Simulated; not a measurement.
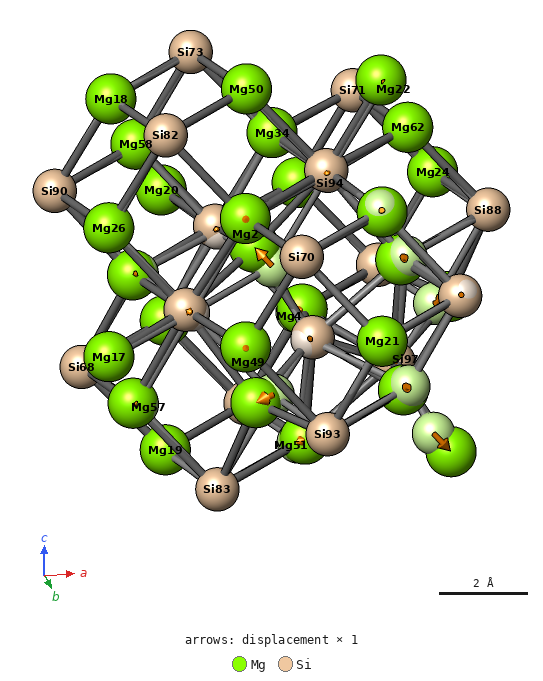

A relaxation of a defect cell of composition Mg₆₄Si₃₃ (cell charge −2). The starting structure is drawn faded, the final one solid; orange arrows show the displacements, at their true length.

The picture is a ball-and-stick view of the atoms within 5.8 Å of the atom that moves most (axes of the cell of the calculation (origin shifted)), seen from a free direction.

Level of theory: DFT, PBEsol, PAW, plane waves. Set-up: plane-wave cutoff 420 eV; k-point mesh 1 × 1 × 1; mesh shifted by (0.25, 0.25, 0.25); no spin polarisation; atoms relaxed in a fixed cell; force threshold 0.03 eV/Å; at most 80 steps.

> Atoms of which element are displaced furthest, and by how much?

Magnesium: up to 0.60 Å, against 0.17 Å for silicon.

> What did the optimiser do to the structure, and how much energy did it gain?

After 7 geometry steps the energy has fallen by 9.908 eV per cell of the calculation. The largest force component goes from 9.4 to 0.014 eV/Å. The largest moves, 0.60 Å, are those of Mg atoms. By element the largest moves are Mg 0.60 Å, Si 0.17 Å. The lattice vectors keep their values. Among the contacts that change: Mg–Si 1.865 → 2.470 Å, Mg–Si 1.891 → 2.482 Å, Mg–Si 1.929 → 2.482 Å, Mg–Si 2.984 → 2.732 Å. Bond angles that change, for instance: Si–Mg–Si 119.5° → 104.9°, Si–Mg–Si 120.4° → 106.2°, Si–Mg–Si 117.0° → 105.1°. Cost: 7 s on 1 × NVIDIA GB200 with 8 threads of Arm Neoverse-V2, peak memory 2 GiB.

Limits of the set-up: the cell is charged, on a uniform background, and energies carry no finite-size correction.
